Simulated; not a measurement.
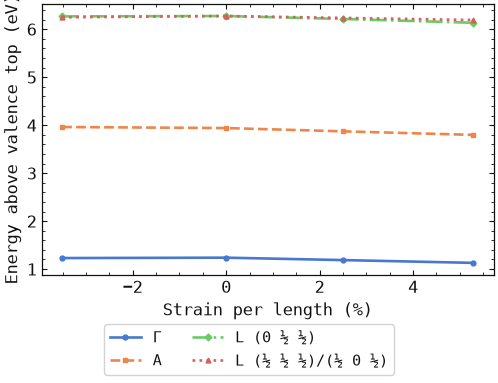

Lowest conduction level at each named k point, counted from the valence-band top at Γ.

System: wurtzite ZnO, space group P6_3mc, 4 atoms in the cell, relaxed with r2SCAN; unstrained, a = 3.235 Å, c = 5.211 Å (hexagonal axes). The cell is strained along x with the other two lengths held, and the atoms are relaxed again with r2SCAN. Points keep the names of the unstrained cell; those that the strain makes unlike carry their reduced coordinates. r2SCAN, built-in PAW set, no spin polarisation, no spin-orbit coupling, 12×12×6 k mesh, 500 eV cutoff, fixed occupations.

Question: How does the strain split the L points of the conduction band?

Answer: Unstrained, the L points are equivalent. At +5.29 % the lowest conduction level is 6.13 eV at L (0 ½ ½) and 6.19 eV at L (½ ½ ½)/(½ 0 ½) above the valence top, a splitting of 0.06 eV, or 11 meV for each 1 % of strain on average.

Question: Which of these conduction levels is lowest, and does that change?

Answer: The lowest is the one at Γ, over the whole range, so among these points the gap stays direct.

The values:
```csv
strain,Γ (eV),A (eV),L (0 ½ ½) (eV),L (½ ½ ½)/(½ 0 ½) (eV)
−3.51 %,1.23,3.96,6.27,6.25
0 %,1.24,3.94,6.27,6.27
+2.5 %,1.19,3.87,6.21,6.23
+5.29 %,1.13,3.80,6.13,6.19
```

The strain splits the twofold valence top at Γ, and levels count from its highest part. The PAW data sets were made with another functional. LDA, GGA and most meta-GGA functionals understate gaps.

Time and hardware: 4 timed runs behind this (r2SCAN single point; inputs of 4 atoms) took 12 to 23 s of wall time each, on 2 to 4 threads of Arm Neoverse V2 (where recorded). Some hosts were shared, and the program was a development build.
